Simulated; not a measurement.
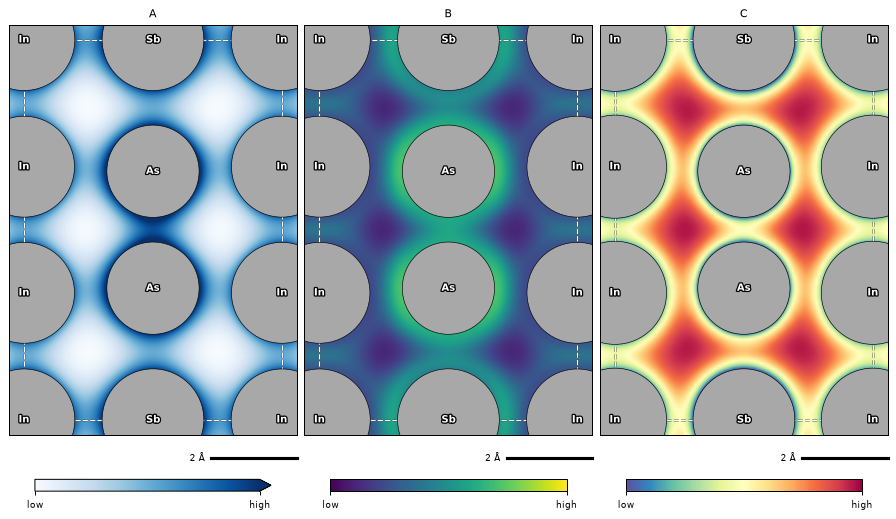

In$_{3}$SbAs$_{2}$: 3 fields on the (100) plane of the conventional cell, with unlabelled colour scales. Grey discs cover the atomic cores.

Space group Pmmm; a structure generated by program, which may or may not match a known phase.

Level of theory: DFT PBE, scalar-relativistic, plane waves, PAW.

### Which field does each panel show? The fields are: electron localisation function, electrostatic potential energy of an electron and valence pseudo-density.

Panel A: valence pseudo-density. Panel B: electron localisation function. Panel C: electrostatic potential energy of an electron (low next to the atoms, rising into the space between them). From the grid: As–As (2.72 Å): ρ is about 0.34 e/Å³ halfway; the ELF peaks at about 0.65 between the atoms. In–In (2.94 Å): ρ at the midpoint is about 0.23 e/Å³; the ELF is about 0.40 at the midpoint; no localised pair shows between them.

Cost: the PBE cell relaxation behind this (6 atoms in its input) needed 16 min of wall time on one thread of Intel Xeon at 2.7 GHz, with a peak memory of 0.86 GiB. The host was shared, so the time is rough. The program was a development build.
